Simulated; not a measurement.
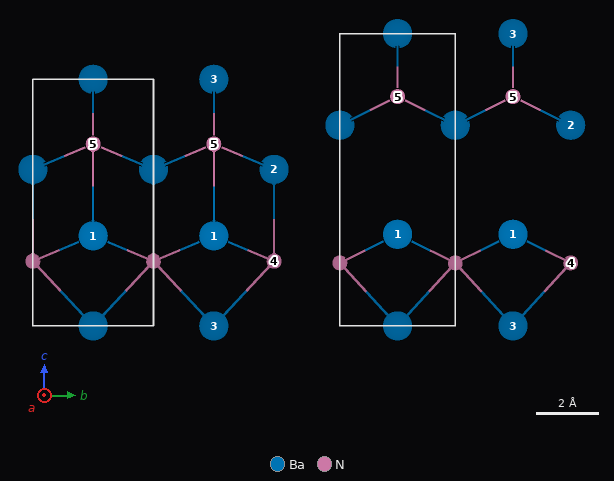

Two geometries of crystalline Ba$_{3}$N$_{2}$ (a generated structure, set up in P-4m2) (coarse preliminary run), drawn at one scale. One is the start of a relaxation, the other its converged end. The picture is a ball-and-stick view of the cell of the calculation, repeated 1 × 2 × 1 with one cell outlined, seen along the a axis.

These are results of an electronic-structure code, DFT PBE, scalar-relativistic, plane waves, PAW, not measurements. Settings: plane-wave cutoff 420 eV; k-point mesh 4 × 4 × 2; occupations gaussian; smearing width 0.1 eV; no spin polarisation; cell and atoms relaxed; force threshold 0.04 eV/Å; at most 70 steps.

> Which of the two is the end point?

The right one is the relaxed one. Over 9 accepted moves (12 points after the start) the energy falls by 0.137 eV per cell of the calculation. The largest force component goes from 0.43 to 0.032 eV/Å. Pressure: −0.72 GPa at the start and 0.05 GPa at the end. The line search rejected the trial step at point 1 of the run, counted from 0. At 2 points the geometry stayed and the basis and grid were re-selected for the new cell (energy shift of 14.2 meV per cell of the calculation at most each time). The largest moves relative to the cell, 0.49 Å, are those of Ba1 and Ba2. Ba2 goes along +c. By element the largest moves are Ba 0.49 Å, N 0.44 Å. The drawn cell changes as follows: a = b 3.900 → 3.731 Å (−4.3 %), c 7.972 → 9.449 Å (+18.5 %); the volume changes by +8.5 %. Some distances before and after: Ba1–N5 2.970 → 4.453 Å, Ba1–Ba2 3.496 → 4.405 Å, Ba3–N4 2.858 → 2.761 Å, Ba1–N4 2.878 → 2.796 Å. Near contacts open: Ba1–N5 (2.97 → 4.45 Å), Ba2–N4 (2.97 → 4.45 Å). Among the angles between lasting bonds that change: N5–Ba2–N5 146.8° → 141.4°, Ba2–N5–Ba2 146.8° → 141.4°, Ba2–N5–Ba3 75.3° → 78.1°. The space group stays P-4m2 (No. 115). Cost: 56 s on 1 thread of Arm Neoverse V1, on a shared host, peak memory 0.34 GiB.

Limits of the set-up: the k-point mesh may be coarse for a cell with partly filled bands.
